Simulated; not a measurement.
## Mending a single-point calculation on CsCl

System: CsCl (F-43m, 2 atoms in the cell).
Method of the first run: DFT, r2SCAN, plane waves, PAW.

The structure was built on a prototype by a generator. The geometry comes from this level: r2SCAN. Text and figures count atoms from 1; the logs count them from 0 in places.

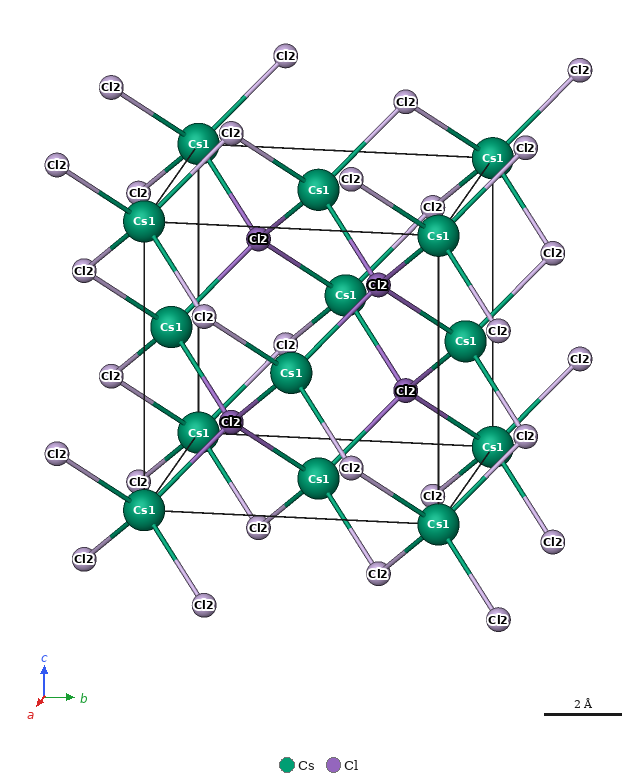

The structure (ball-and-stick view of the cell 4 times as large as that of the calculation, set on its symmetry axes, seen slightly off an axis; neighbours outside the cell are drawn fainter; atoms are numbered from 1 in the order of the input). Near neighbours in the crystal (not all of them lie inside the picture): Cs has 4 Cl at 3.38 Å; Cl has 4 Cs at 3.38 Å.

The input, the first run:
```yaml
crystal:
  lattice:
    - [0.0, 3.9056403016, 3.9056403016]
    - [3.9056403016, 0.0, 3.9056403016]
    - [3.9056403016, 3.9056403016, 0.0]
  atoms:
    - { symbol: Cs, position: [0.0, 0.0, 0.0] }
    - { symbol: Cl, position: [0.25, 0.25, 0.25] }
kpoints:
  mp_grid: { grid: [0, 4, 4] }
hamiltonian:
  xc: r2scan
scf:
  occupations: { method: fixed }
  n_extra_bands: 4
output:
  forces: true
  stress: true
  eigenvalues: true
```

Command:
```bash
dft run input.yaml --threads 4 --pin off --max-ram 3686MiB --backend cpu --events-out ev --progress --plain --runs-dir out
```

Hardware: 4 CPU threads, shared host.

Output (the first run):
```
Error: invalid value for `kpoints.mp_grid.grid`: each dimension must be in 1..=255
```

What went wrong, and how is the input to be mended?

Answer. Some settings of this run were drawn to be unusual or wrong. The program refused the input: “invalid value for `kpoints.mp_grid.grid`: each dimension must be in 1..=255”

A run of the same system that converges differs from this input as follows (lines with − go, lines with + come):
```diff
-  mp_grid: { grid: [0, 4, 4] }
+  mp_grid: { grid: [4, 4, 4] }
```

Output, shortened to warnings, some set-up lines, iterations and results (the second run):
```
Basis set: ecut = 500 eV, 2975 PW (Γ), exchange–correlation on 180×180×180 points (64 copies of the dense FFT grid, shifted against one another)
Symmetry: 24 space group operations
k-points: 8 of 64 (time reversal used)
Initial density: superposition of atomic densities (neutral atoms: chi_scale 0, normalization atom), corrected by the library's trained network
[...]
SCF iter   1: F=—  HF=-6773.649810 eV  |F-HF|=—  |Δ(HF+E_count)|=         —  Δρ=2.87e-3  dr2=6.40e-3  dr2_τ=1.35e-3  ethr=1.77e-3  ⟨swp⟩=6.1  Hψ=561  notcnv=0  defer=13
SCF iter   2: F=—  HF=-6773.678016 eV  |F-HF|=—  |Δ(HF+E_count)|=   2.82e-2  Δρ=1.26e-3  dr2=1.10e-3  dr2_τ=7.87e-5  ethr=4.00e-5  ⟨swp⟩=3.4  Hψ=271  notcnv=0  defer=14
SCF iter   3: F=—  HF=-6773.678602 eV  |F-HF|=—  |Δ(HF+E_count)|=   5.87e-4  Δρ=3.91e-4  dr2=1.69e-4  dr2_τ=3.08e-5  ethr=6.89e-6  ⟨swp⟩=3.0  Hψ=181  notcnv=0  defer=14
SCF iter   4: F=—  HF=-6773.678608 eV  |F-HF|=—  |Δ(HF+E_count)|=   5.89e-6  Δρ=9.49e-5  dr2=7.36e-6  dr2_τ=6.40e-7  ethr=1.06e-6  ⟨swp⟩=2.0  Hψ=175  notcnv=0  defer=14
SCF iter   5: F=—  HF=-6773.678640 eV  |F-HF|=—  |Δ(HF+E_count)|=   3.24e-5  Δρ=1.24e-5  dr2=1.93e-7  dr2_τ=1.14e-8  ethr=4.60e-8  ⟨swp⟩=2.0  Hψ=171  notcnv=0  defer=9
SCF iter   6: F=-6773.678641 eV  HF=-6773.678641 eV  |F-HF|=1.04e-8  |Δ(HF+E_count)|=   3.77e-7  Δρ=2.74e-6  dr2=8.78e-9  dr2_τ=7.39e-10  ethr=6.25e-10  ⟨swp⟩=7.8  Hψ=597  …
SCF 1 converged in 6 iterations: F = -6773.678641 eV  dr2 = 8.78e-9
SCF converged after 6 iterations
Free energy (F): -6773.678641 eV
Harris-Foulkes:  -6773.678641 eV  (|F-HF|=1.04e-8)
Internal energy: -6773.678641 eV  (E = F + TS)
E sigma→0 (E₀):  -6773.678641 eV
Fermi energy:    -1.104305 eV
--- Per-component energies (eV) ---
  E_band       = -119.422105
  E_kinetic    = 303.854619
  E_local      = -724.316395  (includes V_loc(G=0)·N_el)
  E_nonlocal   = 57.471622
  E_hartree    = 259.217750
  E_xc         = -267.515005
  E_vxc        = -274.198198  (∫ρ·V_xc dr)
  E_paw        = -5759.795029  (= ΣΔE_a)
  E_vpaw       = -15.037197  (= ΣTr[D̂ρ^β])
  E_aug_tail   = 0.000036  (compensation charges beyond the density's cutoff)
  E_vtau       = 14.368281  (kinetic-family band-sum trace: ∫τ·v_τ [+ j·A + Jᵃ·Aᵃ] dr)
  E_ewald      = -642.509712
  E_core_change = -0.086528  (= ΣΔE_core)
  E_smearing   = -0.000000  (= −TS)
  E_closure    = 0.000000  (closes the sum)
  Σ components = -6773.678641   (vs F -6773.678641, Δ=0.00e0)
--- Forces (eV/Å), atoms counted from 1 ---
  atom   1  Cs     0.00000000    -0.00000000    -0.00000000
  atom   2  Cl    -0.00000000     0.00000000     0.00000000
  max |Σ_I F_I| component: 3.24e-17 eV/Å
--- Stress (GPa, compression-positive) ---
       -0.048671       0.000000      -0.000000
        0.000000      -0.048671       0.000000
       -0.000000       0.000000      -0.048671
  P = ⅓ Tr σ = -0.0487 GPa (-0.487 kbar)
```

The two runs side by side:

| quantity | the first run | the second run |
| --- | --- | --- |
| outcome | refused | converged |
| free energy per atom (eV) | – | −3386.8393 |
| gap on the mesh (eV) | – | 4.93 |
| pressure (GPa) | – | −0.05 |
| volume per atom (Å³) | – | 59.58 |
| largest force (eV/Å) | – | 0.000 |
| SCF iterations | – | 6 |
| irreducible k-points | – | 8 |
| plane waves at Γ | – | 2975 |
